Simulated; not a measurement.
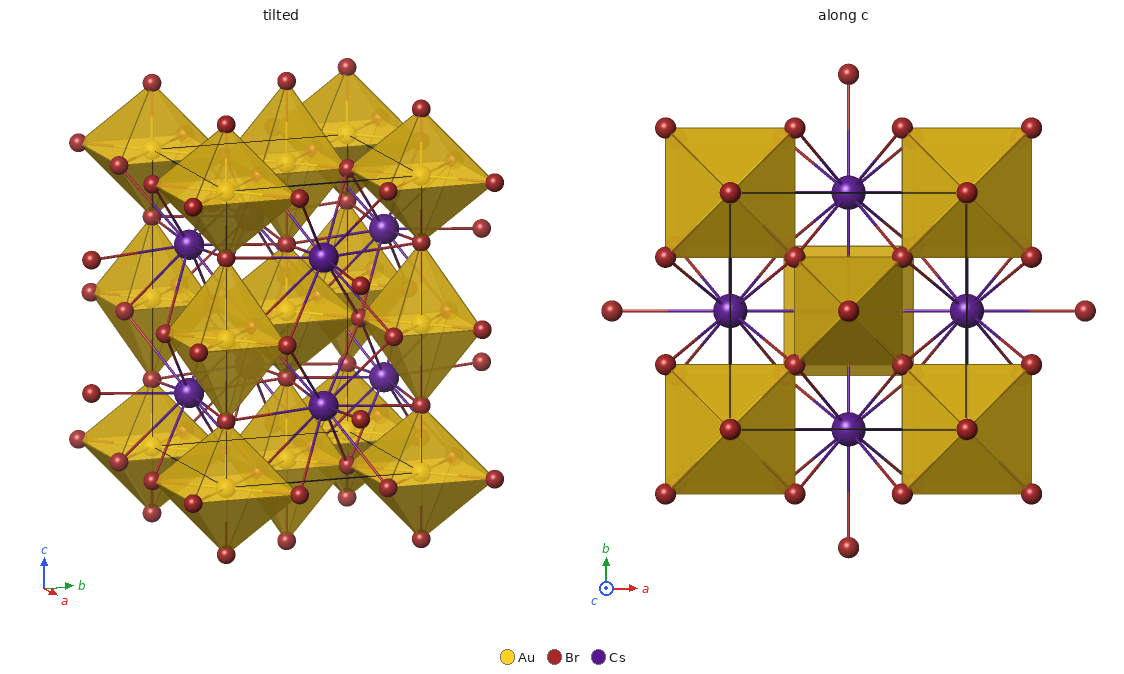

We look at a polyhedral model of the crystal slightly off an axis and along the c axis. The outline marks the conventional unit cell. Some atoms of the next cells are drawn as well. Cell: a = 7.68 Å, b = 7.68 Å, c = 11.16 Å, α = 90.00°, β = 90.00°, γ = 90.00°.

The geometry is that of a generated cell, made by putting these elements into a known structure type (the compound may or may not exist in this form), without relaxation. A calculation with the program used it as input.

Question: Describe the crystal.

Answer: The formula is CsAuBr3. Space group I4/mmm (No. 139), lattice body-centred tetragonal. With Z = 4, the cell contains 4 Cs, 4 Au, 12 Br. The polyhedra are AuBr6 octahedra; they share corners. Around each Au lie six Br in a distorted octahedral arrangement at about 2.5 to 3.1 Å. Br bonds to four Cs and two Au in a distorted octahedral arrangement (about 3.8 to 3.9 Å to Cs, 2.5 to 3.1 Å to Au). About every Cs there are twelve Br at about 3.8 to 3.9 Å. The bonds build a three-dimensional framework.

The numbers come from DFT, PAW plane waves, PBE, using a 420 eV plane-wave basis, k-points about 0.23 Å⁻¹ apart, Methfessel-Paxton smearing of 0.032 eV, no spin polarisation.

Question: What is the electronic character?

Answer: A semiconductor at this level, with a gap of 0.58 eV on the k-mesh.

Question: How charged are the atoms, by the Bader scheme?

Answer: Cs +0.85 e; Au +0.24 to +0.39 e; Br -0.44 to -0.36 e.

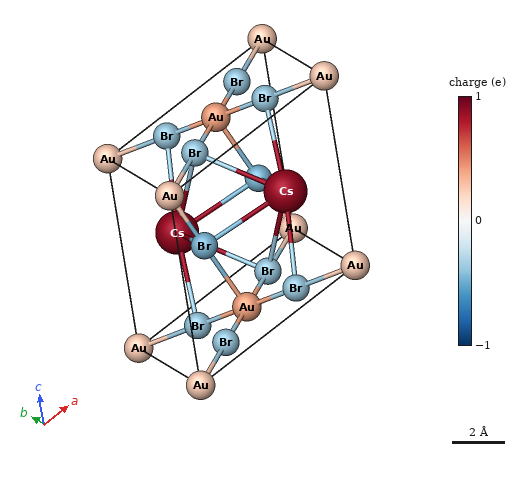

The atoms coloured by those charges. The run's cell of 10 atoms is drawn, so axes and origin can differ from the first picture.

Question: Is the structure in equilibrium?

Answer: No. The largest force is 0.63 eV/Å, on Br. The pressure is 2.1 GPa, so the cell would expand.

Cost: the run behind this (10 atoms in its input) needed 2.5 min of wall time on one thread (processor not recorded). The program was a development build.
